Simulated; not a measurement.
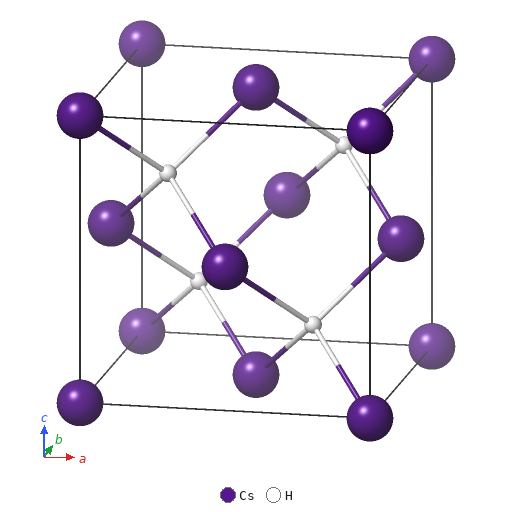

System: CsH, space group F-43m (No. 216) (cell built by us, not taken from a database). The picture shows the conventional cell.

The given structure:
```xyz
2
Lattice="0.0000 3.4998 3.4998 3.4998 0.0000 3.4998 3.4998 3.4998 0.0000" Properties=species:S:1:pos:R:3 pbc="T T T"
Cs    0.0000    0.0000    0.0000
H     1.7499    1.7499    1.7499
```

Computed with an electronic-structure code: periodic Kohn-Sham DFT of a crystal at fixed atoms, scaled to the stated factor times the given cell; pressure positive in compression. Level: PBE.

- method: frozen-core PAW
- relativity: scalar
- k mesh: 11×11×11
- occupations: Fermi–Dirac
- smearing width: 0.05 eV
- wave cutoff: 420 eV
- PAW set: soft_2

V(given) is 42.87 Å³/atom.

Describe the result: the pressure against V/V(given). The V/V(given) takes the values 0.941, 0.980, 1.000, 1.020, 1.060.

The pressure falls from 0.443 GPa at V/V(given) 0.941 to −0.336 GPa at 1.060, and changes sign near 1.000. The volume at zero pressure from a fit of the pressures is 42.9 Å³/atom. The bulk modulus from that fit is 6.47 GPa.

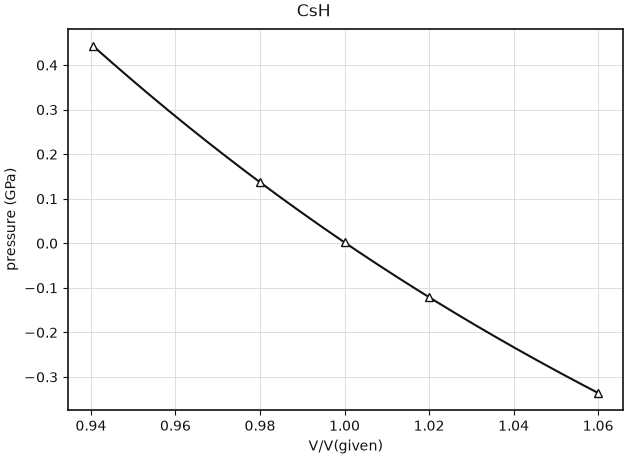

Keep in mind: no spin-orbit coupling on heavy atoms.

Time and hardware: 5 timed runs behind this (inputs of 2 atoms) took 6.2 to 27 s of wall time each (median 7 s), on one thread of Intel Xeon Platinum 8259CL (Skylake/Cascade Lake). Launch command: `dft run input.yaml --threads 1 --pin off --max-ram 2048MiB --backend cpu --events-out ev --progress --plain --runs-dir out`. The hosts were shared, so the times are rough. The program was a development build.
